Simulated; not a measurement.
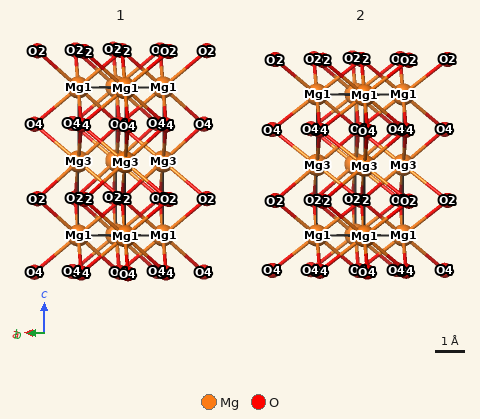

Two geometries of a crystal of MgO (a generated structure, set up in P6_3/mmc), drawn at one scale. One is the start of a relaxation, the other its converged end. The picture is a ball-and-stick view of the cell of the calculation, seen from a free direction.

These are results of an electronic-structure code, DFT PBE, scalar-relativistic, plane waves, PAW, not measurements. (plane-wave cutoff 420 eV; k-point mesh 9 × 9 × 6; occupations gaussian; smearing width 0.02 eV; no spin polarisation; cell and atoms relaxed; force threshold 0.01 eV/Å; at most 45 steps)

Which geometry has the lower energy?

Answer. Structure 1 is the relaxed one. Case: stacking AA. No atom moves by more than 0.005 Å relative to the cell. Cell: a = b 3.008 → 2.958 Å (−1.7 %), c 4.912 → 5.156 Å (+5.0 %). Volume +1.5 %. Near-neighbour distances that change, for instance: Mg1–Mg3 2.456 → 2.578 Å, Mg1–O2 2.127 → 2.140 Å. Among the angles between lasting bonds that change: Mg1–O4–Mg3 70.5° → 74.1°, O2–Mg1–O4 90.0° → 92.5°, Mg1–O4–Mg1 90.0° → 87.5°. The space group stays P6_3/mmc (No. 194). The energy falls by 39.6 meV per atom in 5 accepted moves (7 points after the start). All forces vanish by symmetry, so only the cell relaxes. Pressure: 3.14 GPa at the start and 0.01 GPa at the end. At 2 points the geometry stayed and the basis and grid were re-selected for the new cell (energy shift of 1.4 meV per atom at most each time).

Time and hardware: a run of the PBE cell relaxation behind this (4 atoms in its input) took 16 s of wall time on one thread of Arm Neoverse V2, with a peak memory of 0.32 GiB. Launch command: `dft run input.yaml --threads 1 --pin off --max-ram 2560MiB --backend cpu --events-out ev --progress --plain --runs-dir out`. The host was shared, and the program was a development build.
